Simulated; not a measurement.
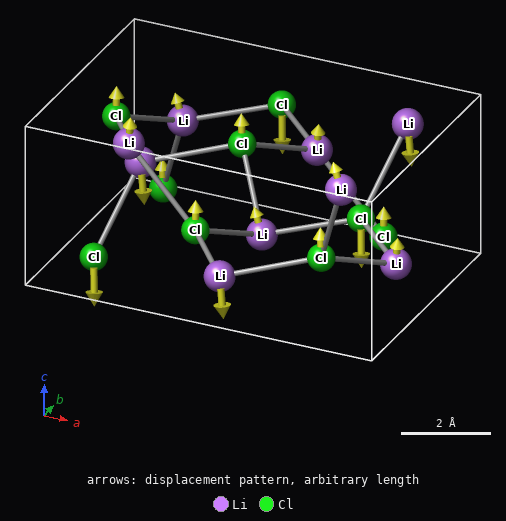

One vibrational mode of a crystal of LiCl (a generated structure) at the zone centre. The yellow arrows give the relative displacements of the atoms. The picture is a ball-and-stick view of the conventional cell (3 times the calculation's cell), seen slightly off an axis. Lengths and directions refer to the drawn axes.

Method: DFT PBE, scalar-relativistic, plane waves, PAW. (plane-wave cutoff 420 eV; k-point mesh 6 × 6 × 6; occupations fixed; no spin polarisation)

Frequencies are those without the non-analytic (LO–TO) term.

> What mode is this, and where does it lie in the spectrum?

This is the E mode (doubly degenerate; one member of the set is drawn) at 2.39 THz, the lowest optical level, infrared- and Raman-active by symmetry. Atoms of one kind move against one another, with no net shift of any sublattice; it mainly bends the Cl–Li bonds; the kinetic energy is shared as Cl 88 %, Li 12 %. Its infrared intensity is 0.0019 (D/Å)²/amu for the set.

Timing: the PBE phonon run behind this needed 20 min (wall time) on one thread of Arm Neoverse V1, with a peak memory of 1.4 GiB. Command: `dft run input.yaml --threads 1 --pin off --max-ram 2560MiB --backend cpu --events-out ev --progress --plain --runs-dir out`. The host was shared, so the time is rough. The program was a development build.
